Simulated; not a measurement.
**Ge: band-structure calculation (part 2 of 2)**

The same run, continued: Ge (P6₃/mmc, 4 atoms in the cell); DFT, PBE0, plane waves, PAW, no spin polarisation; cutoff 420 eV, 6×6×4 k-mesh, fixed occupations. The structure was built on a prototype by a generator. The geometry comes from this level: r2SCAN.

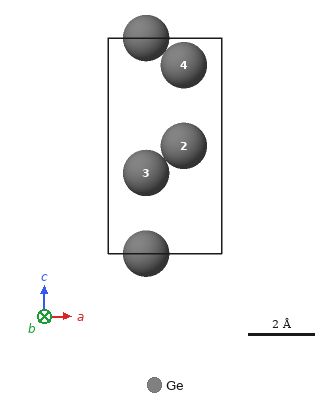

Fig. 1: The structure (spheres-only view of the cell of the calculation, along the b axis; atoms are numbered from 1 in the order of the input).

## File bands.tsv, continued
```
# largest_residual_norms_ev = 6.567e-4 6.676e-4 4.242e-4 4.865e-4 4.793e-4 4.124e-4 3.502e-4 3.508e-4 5.398e-4 5.402e-4 3.972e-4 4.011e-4 5.260e-4 3.437e-4 3.727e-4 2.435e-4 3.183e-4 3.185e-4 3.383e-4 3.386e-4 3.188e-4 4.590e-4 5.692e-4 6.267e-4 4.691e-4 7.648e-4 4.801e-4 7.568e-4 1.188e-3 5.663e-4 1.265e-3 1.266e-3 1.266e-3
0.000000	-28.267471	-28.267471	-28.231578	-28.228128	-28.228128	-28.218901	-28.202730	-28.202730	-28.149857	-28.149857	-28.024624	-28.024624	-28.015210	-28.000743	-27.994849	-27.994849	-27.973087	-27.973087	-27.947177	-27.947177	-14.326276	-12.036859	-8.581829	-1.774112	-1.774112	-0.266787	0.000000	0.000000	0.979308	1.259536	3.407181	3.407181	3.968849
0.907441	-28.283577	-28.276892	-28.275737	-28.249948	-28.203605	-28.185022	-28.156677	-28.123988	-28.106506	-28.094819	-28.093383	-28.086744	-28.082177	-28.024365	-28.011756	-28.010395	-27.956914	-27.939967	-27.930140	-27.927470	-12.119300	-10.286543	-9.665037	-7.566930	-5.229234	-3.544142	-3.214846	-1.739631	1.541084	2.862617	4.705364	4.939330	5.709484
1.431352	-28.292656	-28.281479	-28.281479	-28.271485	-28.147952	-28.147952	-28.145067	-28.112845	-28.104075	-28.104075	-28.083362	-28.083362	-28.074394	-28.074394	-28.060813	-28.044675	-27.931948	-27.930858	-27.930858	-27.913302	-11.089014	-11.089014	-8.492487	-8.492487	-5.678919	-3.978868	-3.978868	-3.697975	2.465803	6.117380	6.117380	6.621572	6.621572
2.582439	-28.251793	-28.251793	-28.251793	-28.251793	-28.224059	-28.224059	-28.174706	-28.174706	-28.174706	-28.174706	-28.009186	-28.009186	-28.007703	-28.007703	-28.007703	-28.007703	-27.959835	-27.959835	-27.959835	-27.959835	-13.513064	-13.513064	-5.363733	-5.363733	-1.076971	-1.076971	-1.076971	-1.076971	1.819076	1.819076	4.594700	4.594700	4.594700
3.489880	-28.264753	-28.264753	-28.263099	-28.263099	-28.206311	-28.206311	-28.163797	-28.163797	-28.131441	-28.131441	-28.043268	-28.043268	-28.026725	-28.026725	-28.016881	-28.016881	-27.951367	-27.951367	-27.942486	-27.942486	-11.410006	-11.410006	-8.846910	-8.846910	-2.902177	-2.902177	-2.810760	-2.810760	1.560136	1.560136	3.207438	3.207438	7.566019
4.013791	-28.282716	-28.282716	-28.262835	-28.262835	-28.195359	-28.195359	-28.129343	-28.129343	-28.103534	-28.103534	-28.087104	-28.087104	-28.051848	-28.051848	-28.021788	-28.021788	-27.951594	-27.951594	-27.922526	-27.922526	-10.853934	-10.853934	-9.161956	-9.161956	-4.898297	-4.898297	-2.355570	-2.355570	2.375901	2.375901	5.330957	5.330957	7.301109
5.145983	-28.267300	-28.267300	-28.231473	-28.228622	-28.228622	-28.218955	-28.202209	-28.202209	-28.150191	-28.150191	-28.024382	-28.024382	-28.015146	-28.000868	-27.994987	-27.994987	-27.972926	-27.972926	-27.947333	-27.947333	-14.317910	-12.067600	-8.533419	-1.766685	-1.766685	-0.486505	-0.018599	-0.018599	0.988043	1.457807	3.425375	3.425375	3.957194
5.241286	-28.265908	-28.265908	-28.232026	-28.232026	-28.230650	-28.219375	-28.198544	-28.198544	-28.152748	-28.152748	-28.022497	-28.022497	-28.014660	-28.001809	-27.996080	-27.996080	-27.971640	-27.971640	-27.948526	-27.948526	-14.250997	-12.286266	-8.173282	-1.707500	-1.707500	-1.514827	-0.156915	-0.156915	1.057878	2.235319	3.561901	3.561901	3.974417
```

## File rho_z.tsv
```
# z_ang	rho[e/angstrom^3]
# format = dft-planar-average/11
# lattice	3.997614254	-0.000000000	0.000000000
# lattice	-1.998807127	3.462035498	0.000000000
# lattice	0.000000000	0.000000000	6.592820025
# sites	4
# site	32	0.000000000	2.308023666	0.002437019
# site	32	1.998807127	1.154011833	3.298847031
# site	32	0.000000000	2.308023666	2.469870491
# site	32	1.998807127	1.154011833	5.766280503
0.000000	1.474070e0
0.146507	1.199658e0
0.293014	7.147910e-1
0.439521	3.789823e-1
0.586028	2.245939e-1
0.732536	1.582079e-1
0.879043	1.264359e-1
1.025550	1.105404e-1
1.172057	1.034961e-1
1.318564	1.039474e-1
1.465071	1.119915e-1
1.611578	1.292884e-1
1.758085	1.640182e-1
1.904592	2.373535e-1
2.051100	4.092708e-1
2.197607	7.714586e-1
2.344114	1.255203e0
2.490621	1.473936e0
2.637128	1.225429e0
2.783635	8.719753e-1
2.930142	8.022917e-1
3.076649	1.077862e0
3.223156	1.425398e0
3.369664	1.391713e0
3.516171	9.540967e-1
3.662678	5.196318e-1
3.809185	2.851763e-1
3.955692	1.850249e-1
4.102199	1.395258e-1
4.248706	1.171756e-1
4.395213	1.060227e-1
4.541720	1.028282e-1
4.688228	1.069620e-1
4.834735	1.192095e-1
4.981242	1.435923e-1
5.127749	1.934704e-1
5.274256	3.049689e-1
5.420763	5.633061e-1
5.567270	1.016995e0
5.713777	1.424218e0
5.860284	1.394984e0
6.006792	1.030410e0
6.153299	7.903554e-1
6.299806	9.055183e-1
6.446313	1.272916e0
```

## File v_z.tsv
```
# z_ang	v_es[eV]	v_tot[eV]
# format = dft-planar-average/11
# xc	pbe0
# density_cutoff_ev	1680
# datasets	Ge=:simpson_from_first_knot:soft:fock:shift=0
# lattice	3.997614254	-0.000000000	0.000000000
# lattice	-1.998807127	3.462035498	0.000000000
# lattice	0.000000000	0.000000000	6.592820025
# sites	4
# site	32	0.000000000	2.308023666	0.002437019
# site	32	1.998807127	1.154011833	3.298847031
# site	32	0.000000000	2.308023666	2.469870491
# site	32	1.998807127	1.154011833	5.766280503
0.000000	5.796280e-1	-8.142194e0
0.146507	1.794795e0	-6.544266e0
0.293014	3.069587e0	-4.788278e0
0.439521	4.480983e0	-2.810346e0
0.586028	6.014581e0	-6.807037e-1
0.732536	7.607128e0	1.411509e0
0.879043	9.016792e0	3.179999e0
1.025550	9.913659e0	4.252435e0
1.172057	1.029811e1	4.607989e0
1.318564	1.027322e1	4.590135e0
1.465071	9.832760e0	4.163144e0
1.611578	8.864048e0	2.990270e0
1.758085	7.410485e0	1.160315e0
1.904592	5.817547e0	-9.493578e-1
2.051100	4.297040e0	-3.068969e0
2.197607	2.903566e0	-5.019193e0
2.344114	1.641086e0	-6.751906e0
2.490621	4.330567e-1	-8.327847e0
2.637128	-5.769397e-1	-9.584862e0
2.783635	-1.135419e0	-1.030342e1
2.930142	-1.220629e0	-1.041995e1
3.076649	-8.445345e-1	-9.922292e0
3.223156	1.351150e-2	-8.852639e0
3.369664	1.182308e0	-7.362805e0
3.516171	2.418659e0	-5.690577e0
3.662678	3.757425e0	-3.826961e0
3.809185	5.234924e0	-1.754202e0
3.955692	6.812152e0	3.845619e-1
4.102199	8.359433e0	2.360471e0
4.248706	9.538105e0	3.819066e0
4.395213	1.016034e1	4.498241e0
4.541720	1.033540e1	4.632873e0
4.688228	1.010950e1	4.451856e0
4.834735	9.421659e0	3.678282e0
4.981242	8.178192e0	2.133203e0
5.127749	6.611888e0	1.205470e-1
5.274256	5.043851e0	-2.020799e0
5.420763	3.581932e0	-4.072872e0
5.567270	2.260788e0	-5.907932e0
5.713777	1.030171e0	-7.562090e0
5.860284	-1.171692e-1	-9.014697e0
6.006792	-9.181052e-1	-1.001682e1
6.153299	-1.234728e0	-1.043952e1
6.299806	-1.092425e0	-1.024564e1
6.446313	-4.724433e-1	-9.454776e0
```

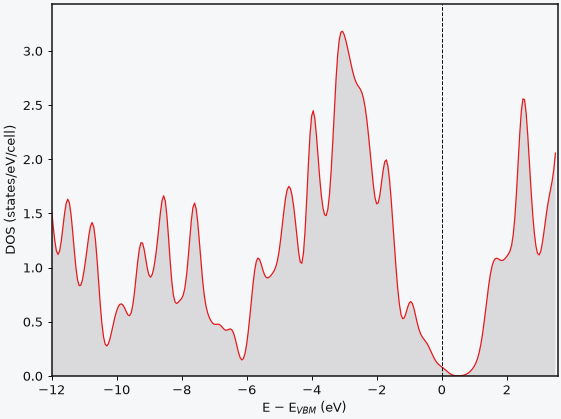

Fig. 2: Density of states (the curve is built from the levels of the k mesh with Gaussians 0.4 eV wide, which also blur the band edges), with energies from the valence-band top. There is a gap of 0.98 eV on the k-point mesh. Small ripples come from the finite k-point mesh.

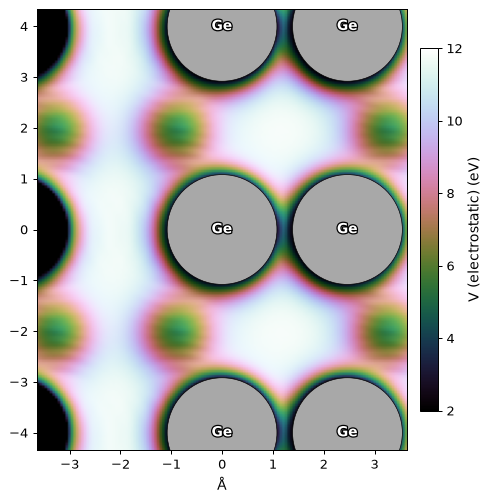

Fig. 3: Electrostatic potential energy of an electron on the (11̄0) plane of the conventional cell. Grey discs, where drawn, cover atomic cores. The section cuts through Ge sites. Outside the cores the potential energy rises away from the atoms and is highest about 2.3 Å from the nearest atoms; outside the discs it spans about 9 eV, and its zero is arbitrary. The plotted fields are those of the smooth pseudo-waves, so they aren't physical inside the PAW spheres.

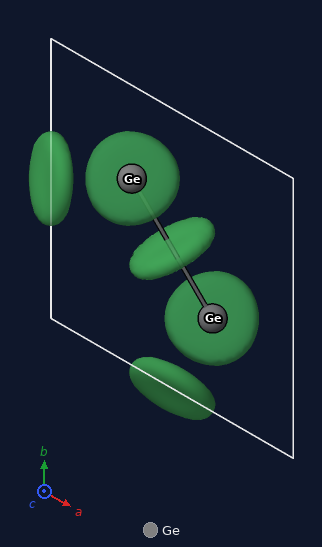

Fig. 4: Isosurface of the electron localisation function at 0.7 (green), seen along the c axis. Core shells and regions of very low density are left out. Sticks mark near contacts. The outline is the cell set on symmetry axes.

This output came from the following input.

## Input
```yaml
crystal:
  lattice:
    - [3.9976142537, 0.0, 0.0]
    - [-1.9988071268, 3.4620354983, 0.0]
    - [0.0, 0.0, 6.5928200248]
  atoms:
    - { symbol: Ge, position: [0.3333333333, 0.6666666667, 0.0003696474] }
    - { symbol: Ge, position: [0.6666666667, 0.3333333333, 0.5003696474] }
    - { symbol: Ge, position: [0.3333333333, 0.6666666667, 0.3746303526] }
    - { symbol: Ge, position: [0.6666666667, 0.3333333333, 0.8746303526] }
kpoints:
  mp_grid: { grid: [6, 6, 4] }
  band_path:
    path:
      - [0.0, 0.0, 0.0]
      - [0.5, 0.0, 0.0]
      - [0.3333333333, 0.3333333333, 0.0]
      - [0.0, 0.0, 0.5]
      - [0.5, 0.0, 0.5]
      - [0.3333333333, 0.3333333333, 0.5]
      - [0.0, 0.0, 0.05]
      - [0.0, 0.0, 0.15]
    npoints: 1
hamiltonian:
  xc: pbe0
scf:
  occupations: { method: fixed }
  n_extra_bands: 5
output:
  forces: true
  stress: true
  eigenvalues: true
  write_density: true
  write_potential: true
  elf: true
  volumetric_format: npy
```

Command:
```bash
dft run input.yaml --threads 4 --pin off --max-ram 7372MiB --backend cpu --events-out ev --progress --plain --runs-dir out
```

## Key numbers

| quantity | value |
| --- | --- |
| outcome | converged |
| space group (tolerance 0.01 Å) | P6₃/mmc (194) |
| electrons treated | 56 |
| free energy | −17183.3037 eV |
| Fermi energy | 8.041 eV |
| gap on the k-point mesh | 0.98 eV |
| pressure | 0.18 GPa |
| largest force (length of the vector) | 0.006 eV/Å |
| hardware | 4 threads of Intel Xeon @ 2.50GHz (Skylake/Cascade Lake), 64 GiB of memory available, shared host |
| wall time | 2.1 min (CPU time 7.5 min) |
| peak memory | 2.2 GiB |

## Remarks

The program warns: the exchange loop's threshold is looser than advised for the stress; the SCF threshold is looser than advised for the printed stress.
